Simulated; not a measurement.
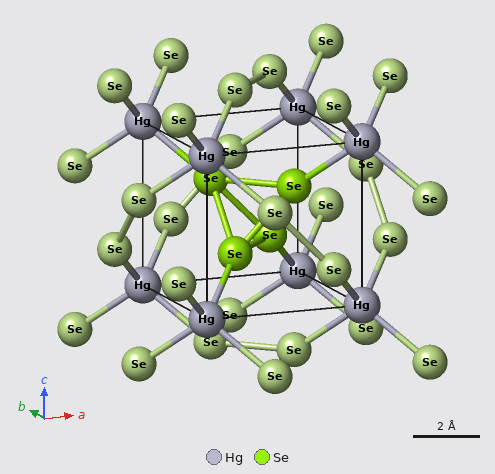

The image is a ball-and-stick drawing of a crystal, viewed slightly off an axis. The conventional unit cell is outlined; an atom on or near a face, edge or corner is repeated at each equivalent position. Bonded neighbours in the next cells are drawn too, in fainter colours. Cell: a = 5.10 Å, b = 5.10 Å, c = 5.10 Å, α = 90.00°, β = 90.00°, γ = 90.00°.

The model was built from a structure type filled with these elements by a generator (whether the compound takes this form wasn't checked). Earlier steps of the study may have refined or changed the cell and positions. An electronic-structure calculation with the program was run on it.

What structure is drawn here?

Its composition is HgSe$_{4}$. It is primitive cubic, space group P-43m (No. 215). Content of the cell: 1 Hg, 4 Se (Z = 1). Going by the bonds shown, the numbers of neighbours are Hg 4 and Se 4.

The numbers come from an electronic-structure code, DFT PBE, scalar-relativistic, plane waves, PAW, using a cutoff energy of 420 eV, an 8×8×8 sampling of the Brillouin zone, Gaussian smearing of 0.1 eV, no spin polarisation.

How large a gap does the method give, if there is one?

No gap: in this calculation bands cross the Fermi level.

State the Bader charges by element.

Hg +0.19 e; Se -0.05 e.

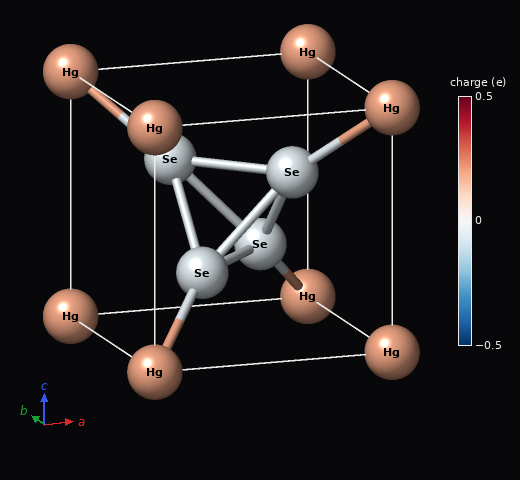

The atoms coloured by those charges. The run's cell of 5 atoms is drawn.

Does this geometry sit at a stationary point of the energy?

Yes. All forces vanish to within 0.01 eV/Å. The pressure is 0.0 GPa, close to zero.

Time and hardware: the PBE single point behind this (5 atoms in its input) needed 2.1 min (wall time) on one thread of Arm Neoverse V1, with a peak memory of 0.61 GiB. Command: `dft run input.yaml --threads 1 --pin off --max-ram 2048MiB --backend cpu --events-out ev --progress --plain --runs-dir out`. The host was shared, and the program was a development build.
